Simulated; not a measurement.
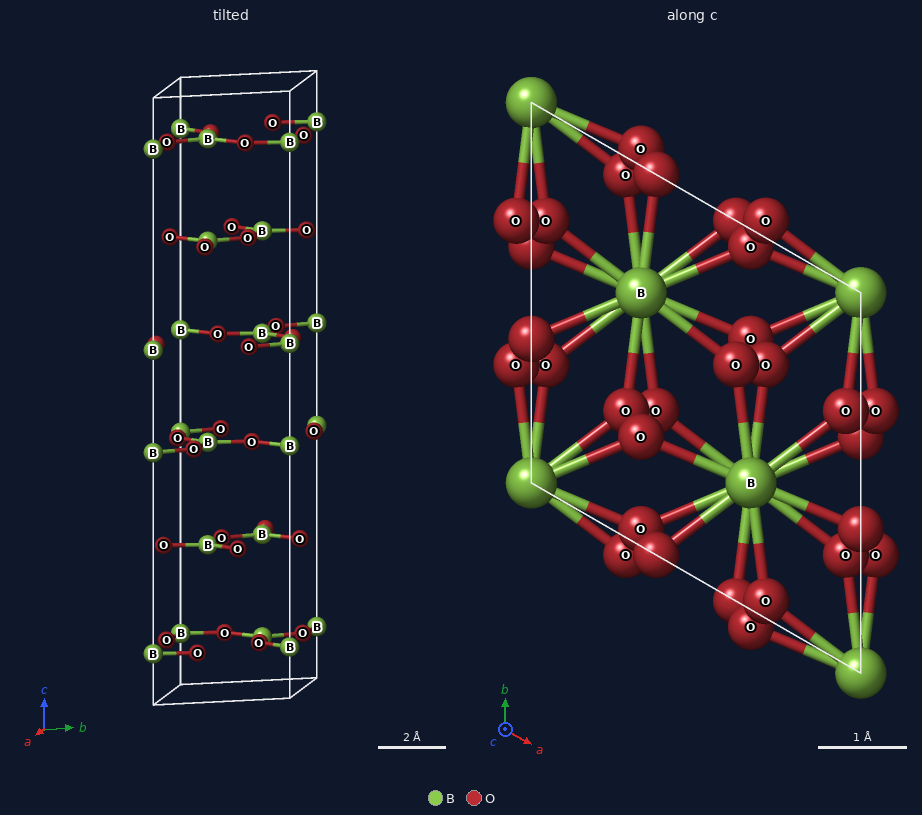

This ball-and-stick model is shown slightly off an axis and along the c axis. The frame is the conventional unit cell; atoms at its boundary are shown with their periodic copies.

B₂O₃, corundum, space group R-3c (No. 167), a = 4.363 Å, b = 4.363 Å, c = 18.547 Å, α = 90.00°, β = 90.00°, γ = 120.00°. The cell started as a structure type filled with these elements by a generator (whether the compound takes this form wasn't checked). Earlier steps of the study may have refined or changed the cell and positions. An electronic-structure calculation with the program was run on it.

This one geometry was computed with an electronic-structure code (DFT, plane waves, PAW) at four levels of theory: PBE0, r2SCAN, PBE and HSE06. It was relaxed beforehand with r2SCAN.

**Which level gives the highest pressure at this volume, and what does that say about its equilibrium volume?**

Highest: PBE (4.8 GPa), which points to the largest equilibrium volume. Lowest, with the smallest volume: PBE0 (-0.5 GPa), r2SCAN (0.0 GPa) and HSE06 (-0.4 GPa). Levels within 0.5 GPa of each other can't be told apart.

**How does the band gap change with the level of theory?**

PBE: a gap of 4.72 eV, indirect; r2SCAN: a gap of 5.55 eV, indirect; HSE06: a gap of 6.73 eV, indirect; PBE0: a gap of 7.50 eV, indirect.

**Collect the results in a table.**

| level | cutoff (eV) | k-mesh of the run's cell | gap (eV) | pressure (GPa) |
| --- | --- | --- | --- | --- |
| PBE0 | 420 | 4×4×4 | 7.50 | -0.5 |
| r2SCAN | 500 | 8×8×8 | 5.55 | 0.0 |
| PBE | 420 | 8×8×8 | 4.72 | 4.8 |
| HSE06 | 420 | 4×4×4 | 6.73 | -0.4 |

Gaps are taken on the k-mesh, the band path or extra points of each run.

Wall-clock times with 10 atoms in the input: PBE band structure, 6 s on 2 threads; r2SCAN single point, 12 s on 2 threads; HSE06 single point, 28 s on one NVIDIA H100 GPU, with 2 threads; PBE0 single point, 31 s on one NVIDIA H100 GPU, with 2 threads. They ran on 2 threads of AMD EPYC 7R13 (Zen 3), plus one NVIDIA H100 GPU for 2 of the runs. The times give a sense of scale, and aren't a controlled comparison. The hosts were shared with other jobs. The program was a development build.
